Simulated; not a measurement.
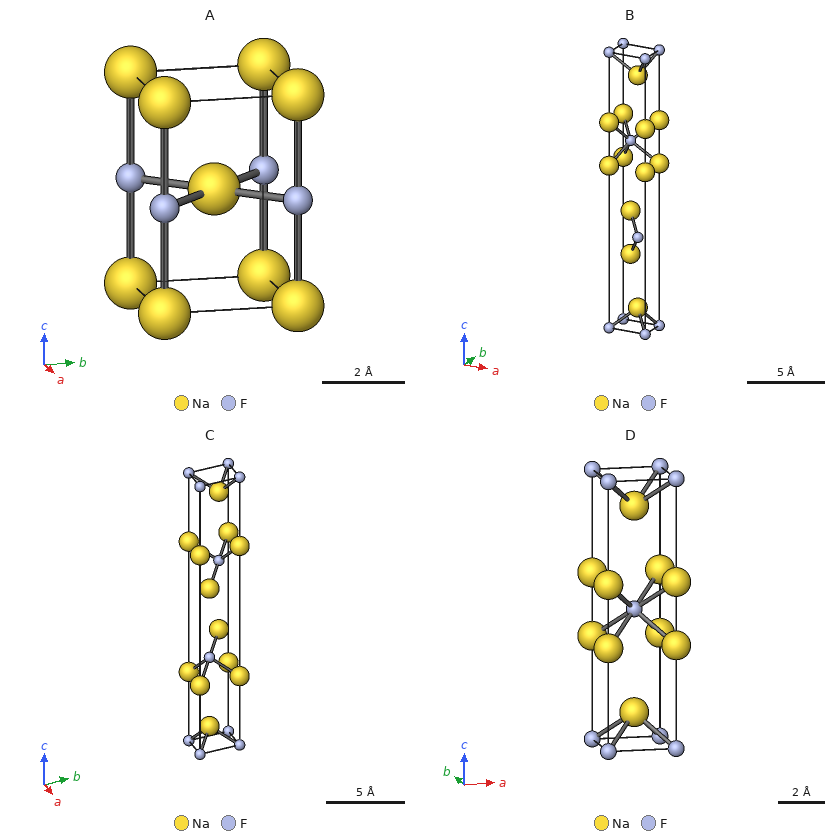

Four structures of Na2F, each relaxed to rest (conventional cells in solid outline, small ones repeated, each panel with its own scale). Method: DFT PBE, scalar-relativistic, plane waves, PAW, without spin polarisation.

What are the structures shown?

A: 3 atoms a cell on a primitive tetragonal lattice, P4/mmm; B: 9 atoms a cell on a rhombohedral (trigonal R) lattice, R3m; C: 9 atoms a cell on a rhombohedral (trigonal R) lattice, R-3m; D: 6 atoms a cell on a body-centred tetragonal lattice, I4/mmm.

Rank them by energy, lowest first.

C, then B (+33 meV/atom), A (+71 meV/atom) and D (+120 meV/atom), energies at zero smearing.

Collect the results in a table.

| panel | structure | E − E(lowest) (meV/atom) | volume (Å³/atom) | gap (eV) |
| --- | --- | --- | --- | --- |
| C | R-3m | 0 | 20.2 | metal |
| B | R3m | 33 | 20.0 | metal |
| A | P4/mmm | 71 | 20.2 | metal |
| D | I4/mmm | 120 | 18.4 | metal |

Some of these may be structure types tried for this composition rather than known phases, and the most stable form need not be among them. Gaps are taken on the k-mesh, the band path or extra points of each run.

Timing: 4 timed runs behind this (PBE cell relaxation; inputs of 3 atoms) took 57 s to 2.4 min of wall time each, on one thread of Arm Neoverse V1 or Intel Xeon Platinum 8488C (Sapphire Rapids). The hosts were shared, so the times are rough. The program was a development build.
